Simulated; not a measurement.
# Two runs on MoSi2

System: MoSi2 (6 atoms in the cell).
Method of run 1: DFT, r2SCAN, plane waves, PAW, no spin polarisation.

The structure was made by swapping elements on the sites of another compound; it need not be a known phase. Text and figures count atoms from 1; the logs count them from 0 in places.

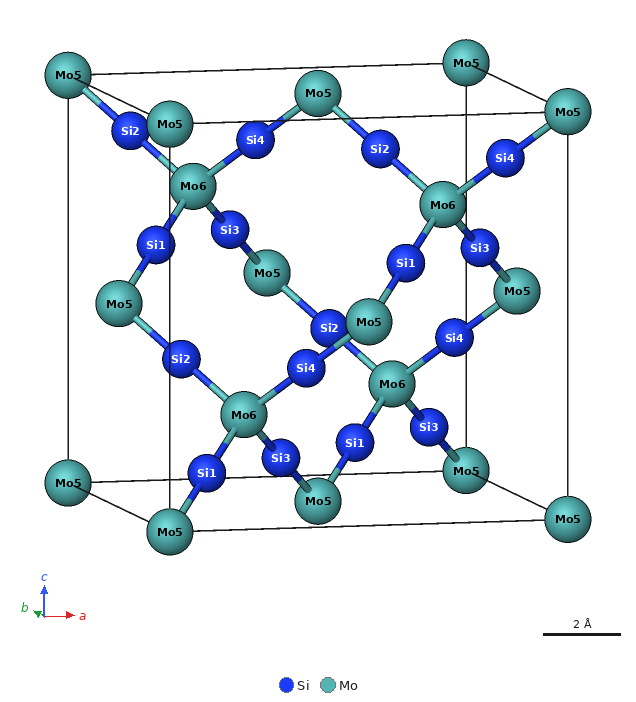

Figure 1. The structure as given in the input (ball-and-stick view of the cell 4 times as large as that of the calculation, set on its symmetry axes, seen slightly off an axis; atoms are numbered from 1 in the order of the input).

Input file, run 1:
```yaml
crystal:
  lattice:
    - [0.0, 5.4050617934, 5.4050617934]
    - [5.4050617934, 0.0, 5.4050617934]
    - [5.4050617934, 5.4050617934, 0.0]
  atoms:
    - { symbol: Si, position: [0.125, 0.125, 0.125] }
    - { symbol: Si, position: [0.625, 0.125, 0.125] }
    - { symbol: Si, position: [0.125, 0.125, 0.625] }
    - { symbol: Si, position: [0.125, 0.625, 0.125] }
    - { symbol: Mo, position: [0.0, 0.0, 0.0] }
    - { symbol: Mo, position: [0.25, 0.25, 0.25] }
basis:
  ecutwfc: 500
kpoints:
  mp_grid: { grid: [6, 6, 6], shift: [0.5, 0.5, 0.5] }
hamiltonian:
  xc: r2scan
scf:
  occupations: { method: gaussian, width: 0.1 }
output:
  forces: true
  eigenvalues: true
  stress: true
relax:
  adjacent_minimum: "off"
  f_tol: 0.01
  max_steps: 80
  cell: { stress_tol: 0.05 }
```

Launched with:
```bash
dft run input.yaml --threads 1 --pin off --max-ram 3072MiB --backend cpu --events-out ev --progress --plain --runs-dir out
```

Hardware: 1 thread of Arm Neoverse V1, 24 GiB of memory available, shared host.

Output, shortened to warnings, some set-up lines, iterations and results (run 1):
```
Warning: crystal.symmetry: narrowed to the stabiliser of the k-point mesh — unitary ops 48 → 12; excluded 36 operations that carry a point of the 6×6×6 mesh (shift [0.5, 0.5, 0.5]) off the mesh (the run samples exactly the mesh kpoints.mp_grid names, as under crystal.symmetry.detect: false, and its converged state has the mesh's symmetry, not the crystal's; ε∞, the Born charges and the force …
Basis set: ecut = 500 eV, 7991 PW (Γ), exchange–correlation on 240×240×240 points (64 copies of the dense FFT grid, shifted against one another)
Symmetry: 12 space group operations
k-points: 28 of 216
Initial density: superposition of atomic densities (neutral atoms: chi_scale 0, normalization atom), corrected by the library's trained network
[...]
SCF iter   1: F=—  HF=-12481.883536 eV  |F-HF|=—  |Δ(HF+E_count)|=         —  Δρ=5.22e-3  dr2=8.89e-2  dr2_τ=4.87e-2  ethr=1.77e-3  ⟨swp⟩=6.4  Hψ=4060  notcnv=0
SCF iter   2: F=—  HF=-12481.985588 eV  |F-HF|=—  |Δ(HF+E_count)|=   1.02e-1  Δρ=2.14e-3  dr2=2.06e-2  dr2_τ=5.82e-3  ethr=2.02e-4  ⟨swp⟩=3.0  Hψ=1763  notcnv=0  defer=29
SCF iter   3: F=—  HF=-12481.985020 eV  |F-HF|=—  |Δ(HF+E_count)|=   5.67e-4  Δρ=1.07e-3  dr2=7.83e-3  dr2_τ=1.26e-3  ethr=4.68e-5  ⟨swp⟩=3.0  Hψ=1445  notcnv=0  defer=29
SCF iter   4: F=—  HF=-12481.984505 eV  |F-HF|=—  |Δ(HF+E_count)|=   5.15e-4  Δρ=5.40e-4  dr2=1.46e-3  dr2_τ=8.97e-6  ethr=1.78e-5  ⟨swp⟩=1.0  Hψ=765  notcnv=0  defer=29
SCF iter   5: F=—  HF=-12481.984373 eV  |F-HF|=—  |Δ(HF+E_count)|=   1.33e-4  Δρ=9.99e-5  dr2=5.22e-5  dr2_τ=4.55e-7  ethr=3.31e-6  ⟨swp⟩=2.0  Hψ=985  notcnv=0  defer=29
[... 13 lines ...]
SCF iter   3: F=—  HF=-12481.988019 eV  |F-HF|=—  |Δ(HF+E_count)|=  8.66e-10  Δρ=1.29e-6  dr2=1.14e-8  dr2_τ=9.69e-10  ethr=9.23e-11  ⟨swp⟩=2.8  Hψ=1377  notcnv=0
SCF iter   4: F=—  HF=-12481.988019 eV  |F-HF|=—  |Δ(HF+E_count)|=  8.22e-10  Δρ=4.57e-7  dr2=1.12e-9  dr2_τ=1.98e-11  ethr=2.59e-11  ⟨swp⟩=2.5  Hψ=1025  notcnv=0
SCF iter   5: F=-12481.988019 eV  HF=-12481.988019 eV  |F-HF|=5.46e-12  |Δ(HF+E_count)|=  3.82e-11  Δρ=7.23e-8  dr2=1.82e-11  dr2_τ=3.52e-12  ethr=1.00e-12  ⟨swp⟩=5.4  …
SCF 3 converged in 5 iterations: F = -12481.988019 eV  dr2 = 1.82e-11
relax step   3: F+E_penalty+E_count = -12481.98801913 eV  Δ(F+E_penalty+E_count) = +1.587e-4 eV  max|allowed force component| = 2.139e-3 eV/Å  Δτ_max = 0.0000 Å  P = -0.020 …
basis re-selected at this cell: Δ(F+E_penalty+E_count) = +1.587e-4 eV, ΔP = +0.000 GPa vs the last step (what re-selecting the basis moved, of the pressure what is left beyond the Pulay correction that the steps carried, after the strain that the cell walked since its last selection, with what the …
SCF converged after 5 iterations
Free energy (F): -12481.988019 eV
Harris-Foulkes:  -12481.988019 eV  (|F-HF|=5.46e-12)
Internal energy: -12481.968812 eV  (E = F + TS)
E sigma→0 (E₀):  -12481.978415 eV
Entropy (-TS):   -0.019208 eV (-3.201 meV/atom)
Fermi energy:    0.068981 eV
--- Per-component energies (eV) ---
  E_band       = -746.806739
  E_kinetic    = 1030.528139
  E_local      = -5620.540621  (includes V_loc(G=0)·N_el)
  E_nonlocal   = 393.985429
  E_hartree    = 2201.822976
  E_xc         = -551.828750
  E_vxc        = -697.402112  (∫ρ·V_xc dr)
  E_paw        = -8512.698668  (= ΣΔE_a)
  E_vpaw       = -299.983951  (= ΣTr[D̂ρ^β])
  E_aug_tail   = 0.000043  (compensation charges beyond the density's cutoff)
  E_vtau       = 42.960582  (kinetic-family band-sum trace: ∫τ·v_τ [+ j·A + Jᵃ·Aᵃ] dr)
  E_ewald      = -1422.489220
  E_core_change = -0.748139  (= ΣΔE_core)
  E_smearing   = -0.019208  (= −TS)
  E_closure    = -0.000000  (closes the sum)
  Σ components = -12481.988019   (vs F -12481.988019, Δ=0.00e0)
--- Forces (eV/Å), atoms counted from 1 ---
  atom   1  Si    -0.00000000    -0.00000000    -0.00000000
  atom   2  Si     0.00000000     0.00000000    -0.00000000
  atom   3  Si     0.00000000     0.00000000     0.00000000
  atom   4  Si    -0.00000000     0.00000000     0.00000000
  atom   5  Mo    -0.00213916    -0.00213916    -0.00213916
  atom   6  Mo     0.00213916     0.00213916     0.00213916
  max |Σ_I F_I| component: 1.86e-17 eV/Å
--- Stress (GPa, compression-positive) ---
       -0.019984      -0.008870      -0.008870
       -0.008870      -0.019984      -0.008870
       -0.008870      -0.008870      -0.019984
  P = ⅓ Tr σ = -0.0200 GPa (-0.200 kbar)
--- Relaxed structure (2 steps of the walk, 2 accepted, 1 SCFs on fresh bases) ---
  F+E_penalty+E_count = -12481.98801913 eV   max|allowed force component| = 2.139e-3 eV/Å   (the final SCF, on the basis selected at the relaxed cell)
  cell:  # Å, volume = 312.8213 Å³
    - [-0.0015402931919337225, 5.387162074587174, 5.387162074587174]
[...]
```

For run 2 the input was changed thus:
```diff
-  mp_grid: { grid: [6, 6, 6], shift: [0.5, 0.5, 0.5] }
+  mp_grid: { grid: [6, 6, 6] }
```

How does run 2 compare with run 1?

The free energy of run 2 is 0.7 meV per atom lower, which measures how much it depends on this numerical setting. The number of SCF iterations is the same. The irreducible k-points go from 28 to 16. On the same kind of shared host run 2 took about 0.54 times as long.

Output, shortened to warnings, some set-up lines, iterations and results (run 2):
```
Basis set: ecut = 500 eV, 7991 PW (Γ), exchange–correlation on 240×240×240 points (64 copies of the dense FFT grid, shifted against one another)
Symmetry: 48 space group operations
k-points: 16 of 216
Initial density: superposition of atomic densities (neutral atoms: chi_scale 0, normalization atom), corrected by the library's trained network
[...]
SCF iter   1: F=—  HF=-12481.887622 eV  |F-HF|=—  |Δ(HF+E_count)|=         —  Δρ=5.26e-3  dr2=9.22e-2  dr2_τ=4.88e-2  ethr=1.77e-3  ⟨swp⟩=6.0  Hψ=2246  notcnv=0
SCF iter   2: F=—  HF=-12481.991185 eV  |F-HF|=—  |Δ(HF+E_count)|=   1.04e-1  Δρ=2.53e-3  dr2=3.23e-2  dr2_τ=7.35e-3  ethr=2.10e-4  ⟨swp⟩=3.0  Hψ=1009  notcnv=0  defer=15
SCF iter   3: F=—  HF=-12481.989296 eV  |F-HF|=—  |Δ(HF+E_count)|=   1.89e-3  Δρ=1.23e-3  dr2=1.09e-2  dr2_τ=1.60e-3  ethr=7.33e-5  ⟨swp⟩=2.6  Hψ=749  notcnv=0  defer=15
SCF iter   4: F=—  HF=-12481.988557 eV  |F-HF|=—  |Δ(HF+E_count)|=   7.39e-4  Δρ=6.17e-4  dr2=2.12e-3  dr2_τ=1.39e-5  ethr=2.47e-5  ⟨swp⟩=1.1  Hψ=443  notcnv=0  defer=15
SCF iter   5: F=—  HF=-12481.988353 eV  |F-HF|=—  |Δ(HF+E_count)|=   2.03e-4  Δρ=1.16e-4  dr2=7.86e-5  dr2_τ=4.79e-7  ethr=4.82e-6  ⟨swp⟩=2.1  Hψ=566  notcnv=0  defer=15
[... 13 lines ...]
SCF iter   2: F=—  HF=-12481.991943 eV  |F-HF|=—  |Δ(HF+E_count)|=   1.76e-4  Δρ=8.29e-7  dr2=3.78e-9  dr2_τ=3.04e-10  ethr=5.97e-11  ⟨swp⟩=4.2  Hψ=1163  notcnv=0
SCF iter   3: F=—  HF=-12481.991943 eV  |F-HF|=—  |Δ(HF+E_count)|=  5.82e-10  Δρ=2.85e-7  dr2=5.32e-10  dr2_τ=1.13e-10  ethr=8.59e-12  ⟨swp⟩=2.0  Hψ=663  notcnv=0
SCF iter   4: F=-12481.991943 eV  HF=-12481.991943 eV  |F-HF|=1.27e-11  |Δ(HF+E_count)|=  5.46e-12  Δρ=8.87e-8  dr2=2.00e-11  dr2_τ=1.04e-11  ethr=1.00e-12  ⟨swp⟩=5.8  …
SCF 3 converged in 4 iterations: F = -12481.991943 eV  dr2 = 2.00e-11
relax step   3: F+E_penalty+E_count = -12481.99194348 eV  Δ(F+E_penalty+E_count) = +1.607e-4 eV  max|allowed force component| = 8.250e-17 eV/Å  Δτ_max = 0.0000 Å  P = -0.020 …
basis re-selected at this cell: Δ(F+E_penalty+E_count) = +1.607e-4 eV, ΔP = +0.000 GPa vs the last step (what re-selecting the basis moved, of the pressure what is left beyond the Pulay correction that the steps carried, after the strain that the cell walked since its last selection, with what the …
SCF converged after 4 iterations
Free energy (F): -12481.991943 eV
Harris-Foulkes:  -12481.991943 eV  (|F-HF|=1.27e-11)
Internal energy: -12481.976014 eV  (E = F + TS)
E sigma→0 (E₀):  -12481.983979 eV
Entropy (-TS):   -0.015929 eV (-2.655 meV/atom)
Fermi energy:    0.061275 eV
--- Per-component energies (eV) ---
  E_band       = -746.938801
  E_kinetic    = 1030.489508
  E_local      = -5620.378929  (includes V_loc(G=0)·N_el)
  E_nonlocal   = 393.976968
  E_hartree    = 2201.692721
  E_xc         = -551.823145
  E_vxc        = -697.391686  (∫ρ·V_xc dr)
  E_paw        = -8512.695480  (= ΣΔE_a)
  E_vpaw       = -299.978449  (= ΣTr[D̂ρ^β])
  E_aug_tail   = 0.000042  (compensation charges beyond the density's cutoff)
  E_vtau       = 42.958546  (kinetic-family band-sum trace: ∫τ·v_τ [+ j·A + Jᵃ·Aᵃ] dr)
  E_ewald      = -1422.489560
  E_core_change = -0.748139  (= ΣΔE_core)
  E_smearing   = -0.015929  (= −TS)
  E_closure    = 0.000000  (closes the sum)
  Σ components = -12481.991943   (vs F -12481.991943, Δ=0.00e0)
--- Forces (eV/Å), atoms counted from 1 ---
  atom   1  Si     0.00000000     0.00000000     0.00000000
  atom   2  Si    -0.00000000    -0.00000000     0.00000000
  atom   3  Si    -0.00000000     0.00000000    -0.00000000
  atom   4  Si    -0.00000000     0.00000000    -0.00000000
  atom   5  Mo     0.00000000     0.00000000     0.00000000
  atom   6  Mo     0.00000000    -0.00000000    -0.00000000
  max |Σ_I F_I| component: 4.63e-17 eV/Å
--- Stress (GPa, compression-positive) ---
       -0.019612       0.000000       0.000000
        0.000000      -0.019612       0.000000
        0.000000       0.000000      -0.019612
  P = ⅓ Tr σ = -0.0196 GPa (-0.196 kbar)
--- Relaxed structure (2 steps of the walk, 2 accepted, 1 SCFs on fresh bases) ---
  F+E_penalty+E_count = -12481.99194348 eV   max|allowed force component| = 8.250e-17 eV/Å   (the final SCF, on the basis selected at the relaxed cell)
  cell:  # Å, volume = 312.8207 Å³
    - [1.624149835485469e-34, 5.3879286693614885, 5.3879286693614885]
[...]
```

The two runs side by side:

```csv
quantity,run 1,run 2
outcome,converged,converged
free energy per atom (eV),−2080.3313,−2080.3320
"energy per atom, smearing taken to zero (eV)",−2080.3297,−2080.3307
gap on the mesh (eV),0.00,0.00
pressure (GPa),−0.02,−0.02
largest force (eV/Å),0.004,0.000
SCF iterations,17,17
irreducible k-points,28,16
wall time (shared host),2.1 min,68 s
```

For run 1: Warnings: the k-point mesh lowers the symmetry that the run can use.
